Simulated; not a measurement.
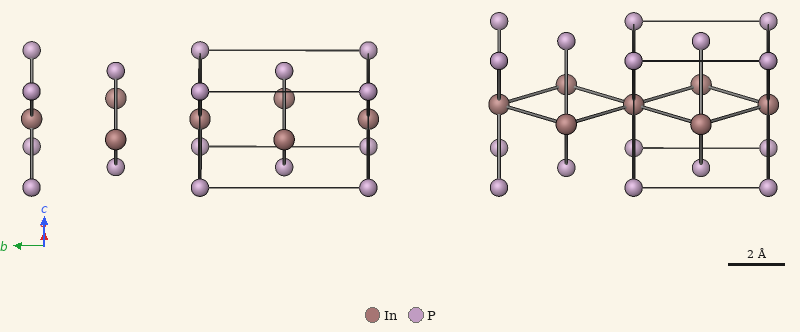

Two geometries of crystalline InP (a generated structure, set up in Cmmm), drawn at one scale. One is the start of a relaxation, the other its converged end. A ball-and-stick model of the conventional cell (2 times the calculation's cell), repeated 1 × 2 × 1 with one cell outlined, seen from a free direction. Lengths and directions refer to the drawn axes.

The calculation used an electronic-structure code, DFT PBE, scalar-relativistic, plane waves, PAW. Settings: plane-wave cutoff 420 eV; k-point mesh 18 × 18 × 12; occupations gaussian; smearing width 0.1 eV; no spin polarisation; cell and atoms relaxed; force threshold 0.01 eV/Å; at most 80 steps.

Q: Which one is relaxed?

A: The left one is the relaxed one. The energy falls by 0.351 eV per cell of the calculation in 13 accepted moves (16 points after the start). All forces vanish by symmetry, so only the cell relaxes. The pressure goes from −3.89 to 0.00 GPa. The line search rejected the trial step at point 13 of the run, counted from 0. The SCF was repeated twice at an unchanged geometry on a basis and grid sized afresh for the cell, which shifted the energy by 10.8 meV per cell of the calculation at most. No atom moves by more than 0.005 Å relative to the cell. The volume changes by −1.6 %, with a 3.764 → 3.907 Å (+3.8 %), b 4.861 → 6.077 Å (+25.0 %), c 4.945 → 3.751 Å (−24.1 %). Some distances before and after: In–In 3.074 → 3.612 Å, In–P 3.107 → 2.708 Å. Among the angles between lasting bonds that change: P–In–P 74.6° → 92.3°, P–In–P 105.4° → 87.7°, In–P–In 105.4° → 87.7°. The space group stays Cmmm (No. 65).

Run time: the PBE cell relaxation behind this (2 atoms in its input) needed 6.6 min of wall time on one thread of Arm Neoverse V1, with a peak memory of 0.64 GiB. The command was `dft run input.yaml --threads 1 --pin off --max-ram 2560MiB --backend cpu --events-out ev --progress --plain --runs-dir out`. The host was shared with other jobs. The program was a development build.
